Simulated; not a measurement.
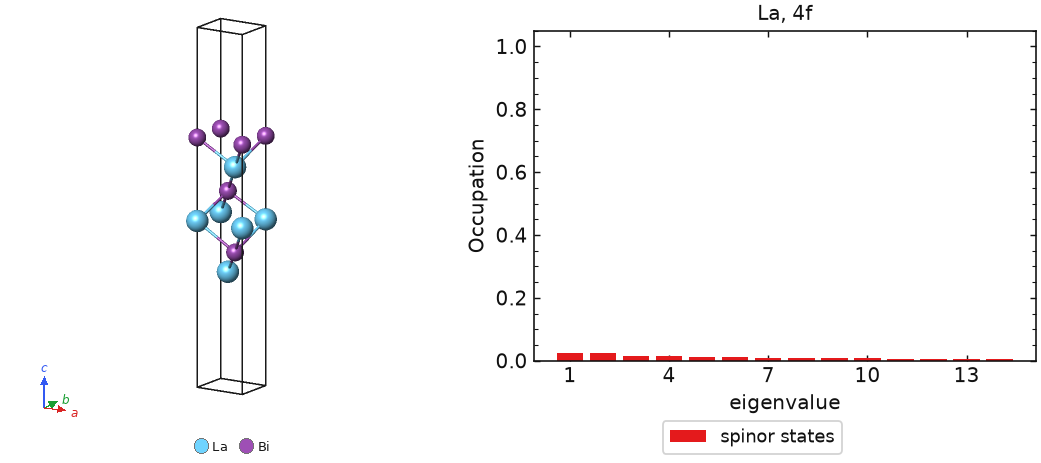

Eigenvalues of the local occupation matrix of the f shell (Löwdin-orthogonalised atomic projectors). The structure is drawn too.

System: a (111) slab cut from LaBi (Fm-3m), ended by Bi above and La below, 6 atoms in the cell; a = 4.71 Å, b = 4.71 Å, c = 24.61 Å, α = 90.00°, β = 90.00°, γ = 120.00°.

DFT PBE, spin-orbit coupling, plane waves, PAW, 9×9×1 k mesh, 420 eV cutoff, Gaussian smearing of 0.1 eV.

How many states of the shell are filled, counting eigenvalues over 0.6?

Counting eigenvalues over 0.6 as filled, La has 0 filled f states (f⁰); the eigenvalues sum to 0.2.

Run time: the PBE single point with spin-orbit coupling behind this (6 atoms in its input) took 24 min on 2 threads of Arm Neoverse V1, with a peak memory of 3.9 GiB. The host was shared with other jobs. The program was a development build.
